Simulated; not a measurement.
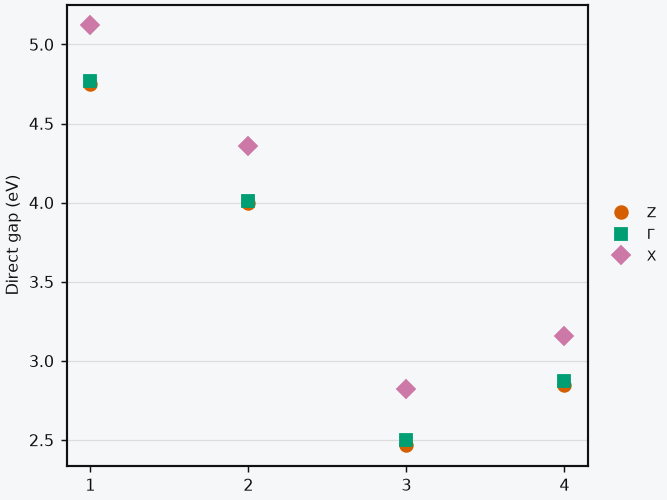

Direct gap at each named k point, by several methods on one cell of ZrTiO4, space group P-4m2 (No. 115), 6 atoms in the cell, relaxed with r2SCAN; a = 3.490 Å, c = 5.208 Å (tetragonal axes). All runs are without spin-orbit coupling and carry no moments. The cell is at 5 GPa in PBE. The smallest gap is indirect or lies off these points.

**Which column is which method? They are PBE, r2SCAN, PBE0 and HSE06.**

1 is PBE0; 2 is HSE06; 3 is PBE; 4 is r2SCAN.

| method | program | Z (eV) | Γ (eV) | X (eV) |
| --- | --- | --- | --- | --- |
| PBE | unnamed code | 2.47 | 2.50 | 2.82 |
| r2SCAN | unnamed code | 2.85 | 2.87 | 3.16 |
| HSE06 | unnamed code | 4.00 | 4.01 | 4.36 |
| PBE0 | unnamed code | 4.75 | 4.77 | 5.12 |

**Does PBE0 open these direct gaps by one amount over PBE?**

The shifts are +2.28 eV at Z, +2.27 eV at Γ and +2.30 eV at X, and at points that aren't plotted +2.35 eV (R), +2.38 eV (M) and +2.33 eV (A): over the named points that both runs hold, a spread of 0.11 eV on a mean of 2.32 eV, so one shift describes them well.

Settings. PBE: built-in PAW set, 8×8×6 k mesh, 420 eV cutoff, Fermi-Dirac smearing of 0.02 eV. r2SCAN: built-in PAW set, 8×8×6 k mesh, 500 eV cutoff, fixed occupations. HSE06: built-in PAW set, 4×4×4 k mesh, 420 eV cutoff, fixed occupations. PBE0: built-in PAW set, 4×4×4 k mesh, 420 eV cutoff, fixed occupations.

The cell was built by a generator and needn't be a form met in nature. r2SCAN, HSE06 and PBE0: the PAW data sets were made with another functional. LDA, GGA and most meta-GGA functionals understate gaps. HSE06 and PBE0: the k mesh is coarse, so the values aren't converged, least of all with exact exchange. Over all k points computed the smallest gap is 2.43 eV in PBE, 2.81 eV in r2SCAN, 3.95 eV in HSE06 and 4.70 eV in PBE0.

Wall time of the runs with 6 atoms in the input: PBE band structure, 4.4 s; r2SCAN single point, 7.1 s; HSE06 single point, 51 s; PBE0 single point, 52 s. They ran on 4 threads of Intel Xeon Platinum 8259CL (Skylake/Cascade Lake). Launch command: `dft run input.yaml --threads 4 --pin off --max-ram 6451MiB --backend cpu --events-out ev --progress --plain --runs-dir out`. This isn't a like-for-like benchmark. The hosts were shared, so the times are rough. The program was a development build.
